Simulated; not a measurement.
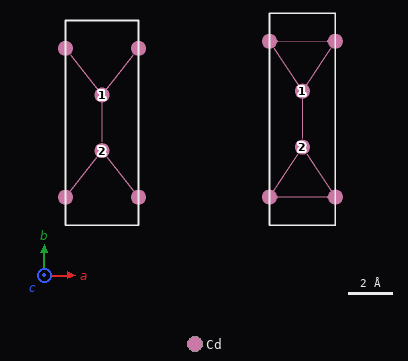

Two geometries of a crystal of Cd (built on the Ga_15 type), drawn at one scale. One is the start of a relaxation, the other its converged end. A ball-and-stick model of the conventional cell (2 times the calculation's cell), seen along the c axis. Lengths and directions refer to the drawn axes.

Computed with DFT PBE, scalar-relativistic, plane waves, PAW. (plane-wave cutoff 420 eV; k-point mesh 18 × 18 × 18; occupations gaussian; smearing width 0.1 eV; no spin polarisation; cell and atoms relaxed; force threshold 0.01 eV/Å; at most 80 steps)

Which one is relaxed?

The left one is the relaxed one. Case: Ga type (C2/c, No. 15). The largest moves relative to the cell, 0.037 Å, are those of Cd1 and Cd2. Cd1 goes along +b. The drawn cell changes as follows: a 3.047 → 3.375 Å (+10.8 %), b 9.788 → 9.452 Å (−3.4 %), c 3.211 → 3.013 Å (−6.2 %); the volume changes by +0.4 %. Near-neighbour distances that change, for instance: Cd1–Cd1 3.047 → 3.375 Å, Cd1–Cd1 (another image) 3.211 → 3.013 Å, Cd1–Cd2 3.196 → 3.121 Å, Cd1–Cd2 (another image) 3.046 → 2.983 Å. The space group stays Cmcm (No. 63). After 7 accepted moves (10 points after the start) the energy has fallen by 17.8 meV per atom. The largest force component goes from 0.0097 to 0.00054 eV/Å. Pressure: 0.07 GPa at the start and 0.00 GPa at the end. The line search rejected the trial step at point 2 of the run, counted from 0. The SCF was repeated twice at an unchanged geometry on a basis and grid sized afresh for the cell, which shifted the energy by 0.1 meV per atom at most. The run took of the order of 8 core-minutes on a shared host.
